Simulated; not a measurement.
# Geometry relaxation of Cr (part 2 of 2)

Cr (P6₃/mmc, 2 atoms in the cell); DFT, PBE, PAW with the program's default frozen-core files, scalar-relativistic, no spin polarisation; cutoff 420 eV, 17×17×9 k-mesh, Fermi–Dirac smearing of 0.1 eV. Its volume is 0.60 times that of the source entry. It belongs to a series of runs on one base structure; here: shape and atoms relaxed at 0.6 of the volume.

Geometry of the input (Å; fractional positions):
```
2.0998  0.0000  0.0000
-1.0499  1.8184  0.0000
0.0000  0.0000  3.7487
Cr 0.3333  0.6667  0.2500
Cr 0.6667  0.3333  0.7500
```

Output, continued
```
relax step   6: F+E_penalty+E_count = -6748.34090685 eV  Δ(F+E_penalty+E_count) = -2.291e-3 eV  max|allowed force component| = 2.961e-16 eV/Å  Δτ_max = 0.0000 Å  P = +318.566 GPa  Ω = 14.313 Å³  energy of the carried Pulay correction = +1.217e-4 eV  fix = [volume]  reactions: volume +318.566 GPa  (6 SCF iters, accepted)
Basis set: ecut = 420 eV, 287 PW (Γ), exchange–correlation on 30×30×48 points (8 copies of the dense FFT grid, shifted against one another)
Initial wavefunctions: pseudopotential atomic-orbital guess (no wavefunctions were taken with the density)
iter 1 solved again at ethr=1.20e-8 eV; its pass at ethr=3.10e-3 eV (dr2=3.35e-6 eV) is discarded
SCF iter   1: F=—  HF=-6748.341222 eV  |F-HF|=—  |Δ(HF+E_count)|=         —  Δρ=8.72e-4  dr2=2.52e-6  ethr=1.20e-8  ⟨swp⟩=3.0  Hψ=19584  notcnv=0
preconditioner: auto → none  [metal: Δε(μ)=0.017 eV  Ē_g=25.590 eV  σ=0.100 eV  W_gap=0.04  n_scr=2 (ndim 8)  ℏωp=48.1 eV  f_vac=0.000  D(μ)=2.24/eV (n_scr^D=36)]
SCF iter   2: F=—  HF=-6748.341311 eV  |F-HF|=—  |Δ(HF+E_count)|=   8.85e-5  Δρ=4.38e-4  dr2=7.45e-7  ethr=9.01e-9  ⟨swp⟩=1.9  Hψ=3840  notcnv=0
SCF iter   3: F=—  HF=-6748.341334 eV  |F-HF|=—  |Δ(HF+E_count)|=   2.30e-5  Δρ=2.93e-5  dr2=5.49e-8  ethr=2.66e-9  ⟨swp⟩=2.6  Hψ=4806  notcnv=0
iter 4 did not close the SCF: its close was put off for the readings that it lacked (scf_convergence_deferred on its scf_iter line)
SCF iter   4: F=-6748.341334 eV  HF=-6748.341334 eV  |F-HF|=9.55e-11  |Δ(HF+E_count)|=   3.08e-9  Δρ=1.97e-6  dr2=1.29e-10  ethr=1.96e-10  ⟨swp⟩=2.0  Hψ=5092  notcnv=0
iter 5 did not close the SCF: its close was put off for the readings that it lacked (scf_convergence_deferred on its scf_iter line)
SCF iter   5: F=-6748.341334 eV  HF=-6748.341334 eV  |F-HF|=2.73e-12  |Δ(HF+E_count)|=  1.06e-10  Δρ=2.97e-7  dr2=2.59e-12  ethr=1.00e-12  ⟨swp⟩=2.2  Hψ=3955  notcnv=0
SCF iter   6: F=-6748.341334 eV  HF=-6748.341334 eV  |F-HF|=1.82e-12  |Δ(HF+E_count)|=  4.55e-12  Δρ=4.80e-8  dr2=2.86e-14  ethr=1.00e-12  ⟨swp⟩=1.9  Hψ=7680  notcnv=0
SCF 7 converged in 6 iterations: F = -6748.341334 eV  dr2 = 2.86e-14
relax step   7: F+E_penalty+E_count = -6748.34133378 eV  Δ(F+E_penalty+E_count) = -4.269e-4 eV  max|allowed force component| = 2.498e-16 eV/Å  Δτ_max = 0.0000 Å  P = +318.658 GPa  Ω = 14.313 Å³  fix = [volume]  reactions: volume +318.658 GPa  stress off target by 3.11e-1 GPa on what of the cell is left free  SCF on the basis re-selected at this cell (its energy is not comparable with the rows above)  (6 SCF iters)
```

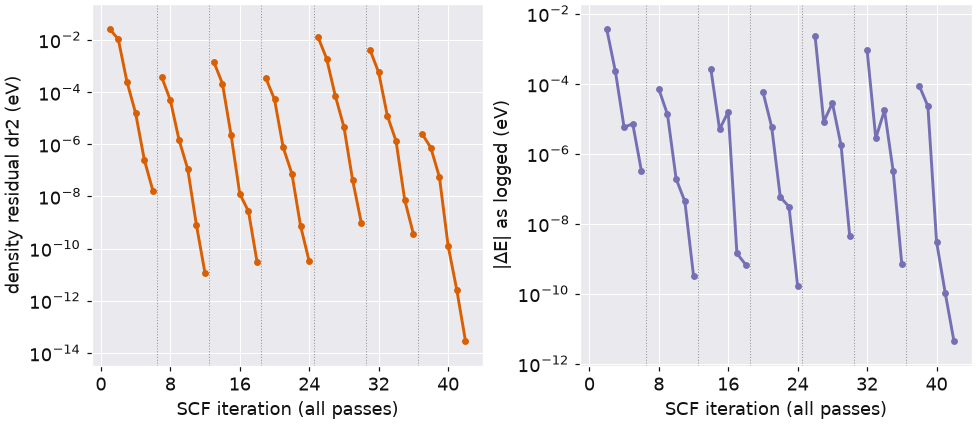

Figure 1. Convergence of the self-consistent field: density residual dr2 and size of the energy change against the SCF iteration. The dotted lines part the SCF passes of the relaxation: geometry steps, rejected trials and re-solves on a re-selected basis. The 7 passes take 6 iterations each, 42 in all.

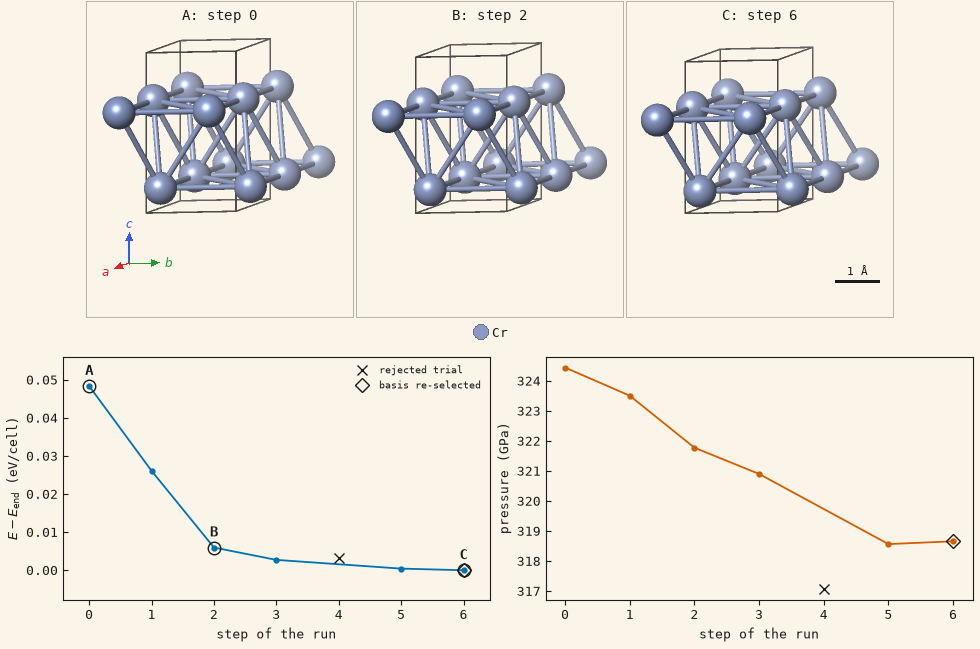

Figure 2. Frames of the relaxation (ball-and-stick view of the cell of the calculation, repeated 3 × 2 × 1, seen slightly off an axis) above the curves, on which the letters mark them (the first geometry is step 0 here and step 1 in the log).

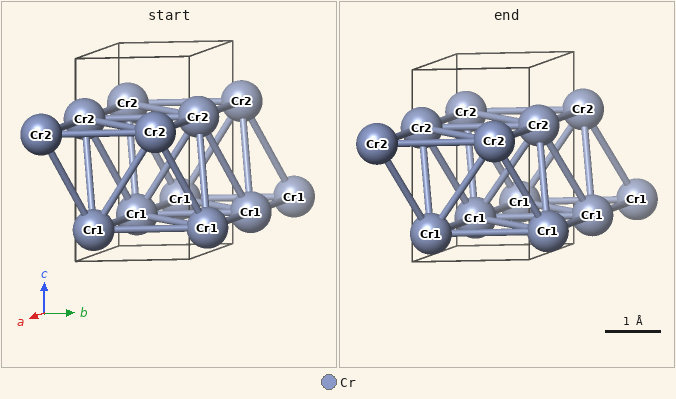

Figure 3. Before (left) and after (right) the relaxation, at one scale (ball-and-stick view of the cell of the calculation, repeated 3 × 2 × 1, seen slightly off an axis). After 5 geometry steps the energy has fallen by 48.0 meV per cell of the calculation. All forces vanish by symmetry, so only the cell relaxes. The pressure goes from 324.44 to 318.66 GPa. The line search rejected the trial step at point 4 (counted from 0) and went back. No atom moves by more than 0.005 Å relative to the cell. The drawn cell changes at constant volume: a = b 2.100 → 2.158 Å (+2.8 %), c 3.749 → 3.548 Å (−5.4 %). Among the contacts that change: Cr1–Cr2 2.232 → 2.168 Å, Cr1–Cr1 2.100 → 2.158 Å. The space group stays P6_3/mmc (No. 194). A last SCF at the same geometry on a re-selected plane-wave basis shifts the energy by −0.4 meV per cell of the calculation. (Atoms are counted from 1 in the order of the input.)

```
basis re-selected at this cell: Δ(F+E_penalty+E_count) = -4.269e-4 eV, ΔP = +0.092 GPa vs the last step (what re-selecting the basis moved, of the pressure what is left beyond the Pulay correction that the steps carried, after the strain that the cell walked since its last selection, with what the two solves' SCF thresholds leave and, on support functions, any second-order correction that the steps lacked; it is no measure of the basis error at this ecutwfc). The dense FFT grid was sized anew with the basis: this SCF ran on 15×15×24 points, the steps before it on 15×15×27, so part of this shift can come from that change (see relax.cell in the input reference). This SCF's stress stands 3.11e-1 GPa from its target on what of the cell is left free (relax.cell.stress_tol is 3.50e-1 GPa) and its largest allowed force component is 2.50e-16 eV/Å (relax.f_tol is 5.00e-3 eV/Å): within both
SCF converged after 6 iterations
Free energy (F): -6748.341334 eV
Harris-Foulkes:  -6748.341334 eV  (|F-HF|=1.82e-12)
Internal energy: -6748.267787 eV  (E = F + TS)
E sigma→0 (E₀):  -6748.304560 eV
Entropy (-TS):   -0.073547 eV (-36.773 meV/atom)
Fermi energy:    32.603844 eV
--- Per-component energies (eV) ---
  E_band       = 75.003895
  E_kinetic    = 730.338000
  E_local      = -1507.885685  (includes V_loc(G=0)·N_el)
  E_nonlocal   = 181.959336
  E_hartree    = 776.878977
  E_xc         = -290.190290
  E_vxc        = -371.315696  (∫ρ·V_xc dr)
  E_paw        = -2409.521570  (= ΣΔE_a)
  E_vpaw       = -511.850844  (= ΣTr[D̂ρ^β])
  E_aug_tail   = 0.000826  (compensation charges beyond the density's cutoff)
  E_ewald      = -4229.847381
  E_smearing   = -0.073547  (= −TS)
  E_closure    = -0.000000  (closes the sum)
  Σ components = -6748.341334   (vs F -6748.341334, Δ=0.00e0)
--- Forces (eV/Å), atoms counted from 1 ---
  atom   1  Cr    -0.00000000    -0.00000000     0.00000000
  atom   2  Cr    -0.00000000     0.00000000     0.00000000
  max |Σ_I F_I| component: 3.70e-17 eV/Å
--- Stress (GPa, compression-positive) ---
      318.813266       0.000000       0.000000
        0.000000     318.813266       0.000000
        0.000000       0.000000     318.347304
  P = ⅓ Tr σ = 318.6579 GPa (3186.579 kbar)
--- Relaxed structure (6 steps of the walk, 5 accepted, 1 SCFs on fresh bases) ---
  F+E_penalty+E_count = -6748.34133378 eV   max|allowed force component| = 2.498e-16 eV/Å   (the final SCF, on the basis selected at the relaxed cell)
  cell:  # Å, volume = 14.3134 Å³
    - [2.158355494756933, 0.0, 0.0]
    - [-1.0791777473784665, 1.869190688857235, 0.0]
    - [0.0, 0.0, 3.547856689690995]
  atoms:
    - { symbol: Cr, position: [0.3333333333333333, 0.6666666666666666, 0.24999999999999997] }
    - { symbol: Cr, position: [0.6666666666666666, 0.3333333333333333, 0.7499999999999999] }
```

Trajectory as extended XYZ (Å, eV, eV/Å), 7 frames, from step=1 to step=7
```
2
Lattice="2.0998 0.0000 0.0000 -1.0499 1.8184 0.0000 0.0000 0.0000 3.7487" Properties=species:S:1:pos:R:3:forces:R:3 step=1 energy=-6748.29295 pressure_GPa=324.44
Cr    0.0000    1.2123    0.9372    0.0000   0.0000   0.0000
Cr    1.0499    0.6061    2.8115    0.0000   0.0000   0.0000
2
Lattice="2.1095 0.0000 0.0000 -1.0548 1.8269 0.0000 0.0000 0.0000 3.7140" Properties=species:S:1:pos:R:3:forces:R:3 step=2 energy=-6748.31523 pressure_GPa=323.51
Cr    0.0000    1.2179    0.9285    0.0000   0.0000   0.0000
Cr    1.0548    0.6090    2.7855    0.0000   0.0000   0.0000
2
Lattice="2.1279 0.0000 0.0000 -1.0640 1.8428 0.0000 0.0000 0.0000 3.6501" Properties=species:S:1:pos:R:3:forces:R:3 step=3 energy=-6748.33537 pressure_GPa=321.77
Cr    0.0000    1.2286    0.9125    0.0000   0.0000   0.0000
Cr    1.0640    0.6143    2.7375    0.0000   0.0000   0.0000
2
Lattice="2.1362 0.0000 0.0000 -1.0681 1.8500 0.0000 0.0000 0.0000 3.6220" Properties=species:S:1:pos:R:3:forces:R:3 step=4 energy=-6748.33862 pressure_GPa=320.90
Cr    0.0000    1.2333    0.9055    0.0000   0.0000   0.0000
Cr    1.0681    0.6167    2.7165    0.0000   0.0000   0.0000
2
Lattice="2.1876 0.0000 0.0000 -1.0938 1.8945 0.0000 0.0000 0.0000 3.4536" Properties=species:S:1:pos:R:3:forces:R:3 step=5 energy=-6748.33802 pressure_GPa=317.08 accepted=F
Cr    0.0000    1.2630    0.8634    0.0000   0.0000   0.0000
Cr    1.0938    0.6315    2.5902    0.0000   0.0000   0.0000
2
Lattice="2.1584 0.0000 0.0000 -1.0792 1.8692 0.0000 0.0000 0.0000 3.5479" Properties=species:S:1:pos:R:3:forces:R:3 step=6 energy=-6748.34091 pressure_GPa=318.57
Cr    0.0000    1.2461    0.8870    0.0000   0.0000   0.0000
Cr    1.0792    0.6231    2.6609    0.0000   0.0000   0.0000
2
Lattice="2.1584 0.0000 0.0000 -1.0792 1.8692 0.0000 0.0000 0.0000 3.5479" Properties=species:S:1:pos:R:3:forces:R:3 step=7 energy=-6748.34133 pressure_GPa=318.66
Cr    0.0000    1.2461    0.8870    0.0000   0.0000   0.0000
Cr    1.0792    0.6231    2.6609    0.0000   0.0000   0.0000
```

Results in brief

- outcome: converged
- space group (tolerance 0.01 Å): P6₃/mmc (194)
- electrons treated: 28
- free energy: −6748.3413 eV
- Fermi energy: 32.604 eV
- pressure: 318.66 GPa
- final volume: 14.31 Å³
- largest force (length of the vector) at the end: under 0.001 eV/Å
- final cell: a = 2.158 Å, b = 2.158 Å, c = 3.548 Å, α = 90.00°, β = 90.00°, γ = 120.00°
- wall time: 16 s
- peak memory: 0.32 GiB

Remarks

The run has no spin polarisation, so a magnetic state may lie lower. The cell is under a pressure of 319 GPa at this level, so it is not at its volume of zero pressure.

Hardware used: one thread of Arm Neoverse V2. The host was shared, and the program was a development build.
